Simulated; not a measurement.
System: GaO, space group P-6m2 (No. 187) (cell built by us, not taken from a database).

Input of the run:
```
crystal:
  lattice:
    - [3.101200069, 0.0, 0.0]
    - [-1.5506000345, 2.685718042, 0.0]
    - [0.0, 0.0, 14.9524352821]
  atoms:
    - { symbol: Ga, position: [0.3333333333, 0.6666666667, 0.4162233152] }
    - { symbol: Ga, position: [0.3333333333, 0.6666666667, 0.5837766848] }
    - { symbol: Ga, position: [0.0, 0.0, 0.0837770806] }
    - { symbol: Ga, position: [0.0, 0.0, 0.9162229194] }
    - { symbol: O, position: [0.6666666667, 0.3333333333, 0.1327048835] }
    - { symbol: O, position: [0.6666666667, 0.3333333333, 0.8672951165] }
    - { symbol: O, position: [0.0, 0.0, 0.3672766318] }
    - { symbol: O, position: [0.0, 0.0, 0.6327233682] }
basis:
  ecutwfc: 420
kpoints:
  mp_grid: { grid: [12, 12, 2] }
hamiltonian:
  xc: pbe
scf:
  occupations: { method: fixed }
output:
  eigenvalues: true
phonons:
  method: dfpt
  dielectric: true
  rigid_motions: translations
  eigenvectors: true
```

Run as:
```bash
dft run input.yaml --threads 2 --pin off --max-ram 6144MiB --backend cpu --events-out ev --progress --plain --runs-dir out
```

Method: infrared-active and silent optical phonons at the zone centre of an insulator with atoms at rest in the given cell, intensity summed over the level, zero macroscopic field, imaginary frequencies are negative; PAW. Level: PBE, no spin polarisation.

wave cutoff 420 eV; k mesh 12×12×2; occupations fixed; volume relative to the relaxed cell 1.02.

Describe the result: the infrared spectrum of the zone-centre phonons.

The strongest infrared line is at 451.3 cm⁻¹, followed by 420.4 (10 % of it).

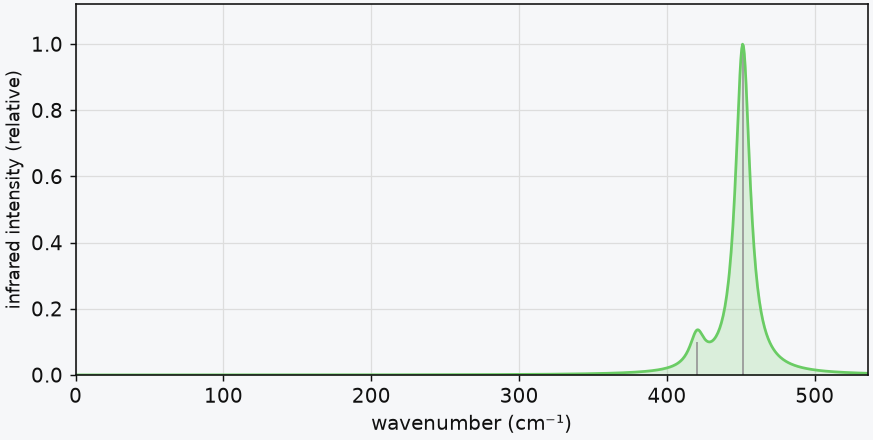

Lines are broadened by Lorentzians of 12 cm⁻¹ full width; the spectrum is scaled to its strongest line. These are zero-field (TO) frequencies; inactive modes don't show.

Keep in mind: response not fully shown to be converged on the k mesh; weakly bound, no dispersion correction.

Timing: the PBE phonon run behind this needed 4.1 min (wall time) on 2 threads of Intel Xeon 6975P-C (Granite Rapids), with a peak memory of 2.2 GiB. The host was shared, and the program was a development build.
